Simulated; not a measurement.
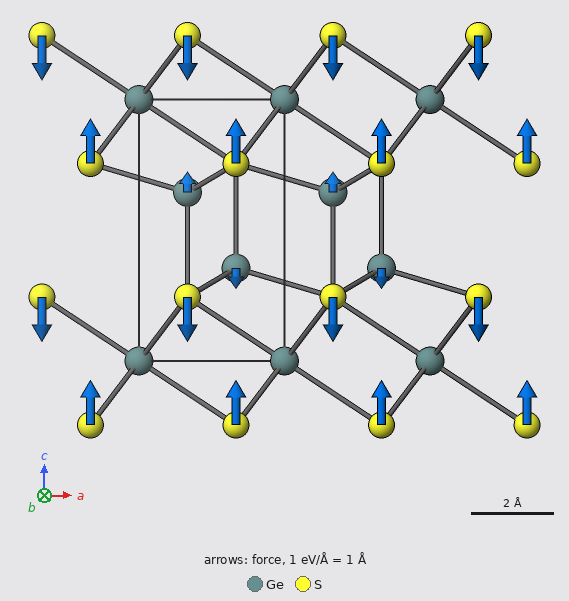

Starting geometry of solid Ge₃S₂ (built on the A-type sesquioxide_164 type) (coarse preliminary run) with the computed forces as blue arrows. The picture is a ball-and-stick view of the cell of the calculation, repeated 2 × 1 × 1 with one cell outlined, seen along the b axis.

Case: anti-A-type sesquioxide type (P-3m1, No. 164).

Method: DFT r2SCAN, scalar-relativistic, plane waves, PAW. Settings: plane-wave cutoff 500 eV; k-point mesh 6 × 6 × 4; occupations gaussian; smearing width 0.1 eV; no spin polarisation; cell and atoms relaxed; force threshold 0.04 eV/Å; at most 70 steps.

**What follows when this structure is relaxed?**

It isn't relaxed: the largest force vector, on S atoms, is 1.11 eV/Å. The final displacements have little in common with the starting forces (cosine between the two patterns −0.28). The energy falls by 325 meV per atom in 12 accepted moves (14 points after the start). The largest force component goes from 1.1 to 0.012 eV/Å. Pressure: 12.04 GPa at the start and 0.03 GPa at the end. The line search rejected the trial step at point 9 of the run, counted from 0. At 1 point the geometry stayed and the basis and grid were re-selected for the new cell (energy shift of 0.7 meV per atom at most each time). The largest moves relative to the cell, 0.65 Å, are those of Ge atoms. Largest moves by element: Ge 0.65 Å, S 0.56 Å. The drawn cell changes as follows: a = b 4.105 → 4.585 Å (+11.7 %), c 6.387 → 5.609 Å (−12.2 %); the volume changes by +9.6 %. Near-neighbour distances that change, for instance: Ge–S 2.840 → 3.280 Å, Ge–S 2.472 → 2.713 Å, Ge–S 2.555 → 2.332 Å. Among the angles between lasting bonds that change: Ge–S–Ge 73.5° → 102.7°, S–Ge–S 106.5° → 77.3°, Ge–S–Ge 112.3° → 115.3°. The space group stays P-3m1 (No. 164).

Run time: the r2SCAN cell relaxation behind this (5 atoms in its input) took 92 s on one thread of Intel Xeon 6975P-C (Granite Rapids), with a peak memory of 0.71 GiB. The command was `dft run input.yaml --threads 1 --pin off --max-ram 2560MiB --backend cpu --events-out ev --progress --plain --runs-dir out`. The host was shared, so the time is rough. The program was a development build.
